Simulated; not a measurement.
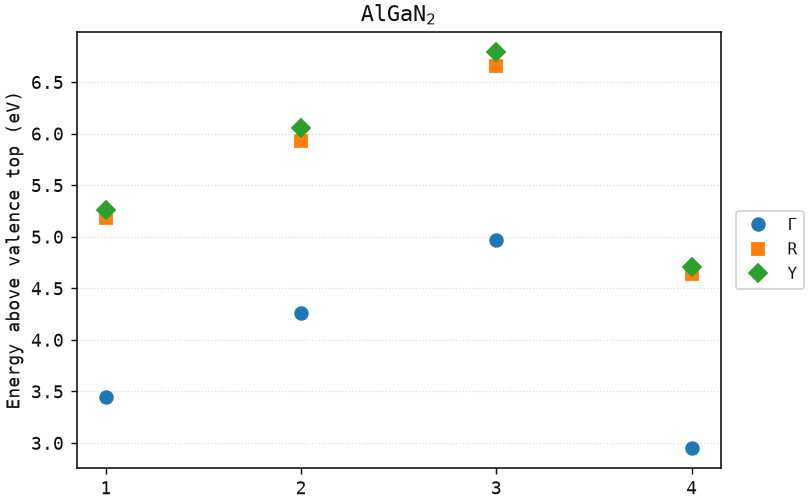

Lowest conduction level at each named k point, counted from the valence-band top at Γ, by several methods on one cell of AlGaN2 (ordered alloy on wurtzite lattice), space group Pmn2_1, 8 atoms in the cell, relaxed with r2SCAN; a = 3.14 Å, b = 5.45 Å, c = 5.09 Å, α = 90.00°, β = 90.00°, γ = 90.00°. All runs are without spin-orbit coupling and carry no moments. In reduced coordinates of the cell that was run, R is (−0.5, −0.5, −0.5) and Y is (0, 0, −0.5). The cell is at 5 GPa in PBE.

**Which column is which method? They are r2SCAN, PBE0, HSE06 and PBE.**

1 is r2SCAN; 2 is HSE06; 3 is PBE0; 4 is PBE.

```csv
method,program,Γ (eV),R (eV),Y (eV)
PBE,unnamed code,2.95,4.64,4.71
r2SCAN,unnamed code,3.45,5.18,5.26
HSE06,unnamed code,4.26,5.93,6.05
PBE0,unnamed code,4.97,6.66,6.79
```

**Does HSE06 shift these levels rigidly from PBE?**

The shifts are +1.31 eV at Γ, +1.29 eV at R and +1.34 eV at Y, and at points that aren't plotted +1.45 eV (Z), +1.40 eV (T), +1.26 eV (X), +1.38 eV (S) and +1.34 eV (U): over the named points that both runs hold, a spread of 0.19 eV on a mean of 1.35 eV, so one shift describes them well.

Settings. PBE: built-in PAW set, 8×6×6 k mesh, 420 eV cutoff, Fermi-Dirac smearing of 0.02 eV. r2SCAN: built-in PAW set, 8×6×6 k mesh, 500 eV cutoff, fixed occupations. HSE06: built-in PAW set, 6×4×4 k mesh, 420 eV cutoff, fixed occupations. PBE0: built-in PAW set, 6×4×4 k mesh, 420 eV cutoff, fixed occupations.

The cell was built by a generator and needn't be a form met in nature. r2SCAN, HSE06 and PBE0: the PAW data sets were made with another functional. LDA, GGA and most meta-GGA functionals understate gaps. In reduced coordinates of the cell that was run, Z is (0, −0.5, 0), T is (0, −0.5, −0.5), X is (−0.5, 0, 0), S is (−0.5, 0, −0.5) and U is (−0.5, −0.5, 0).

Wall times with 8 atoms in the input: PBE band structure, 13 s on 2 threads; r2SCAN single point, 18 s on 2 threads; PBE0 single point, 43 s on one NVIDIA H100 GPU, with 2 threads; HSE06 single point, 2 min on one NVIDIA H100 GPU, with 2 threads. They ran on 2 threads of AMD EPYC 7R13 (Zen 3), plus one NVIDIA H100 GPU for 2 of the runs. The times give a sense of scale, and aren't a controlled comparison. The hosts were shared with other jobs. The program was a development build.
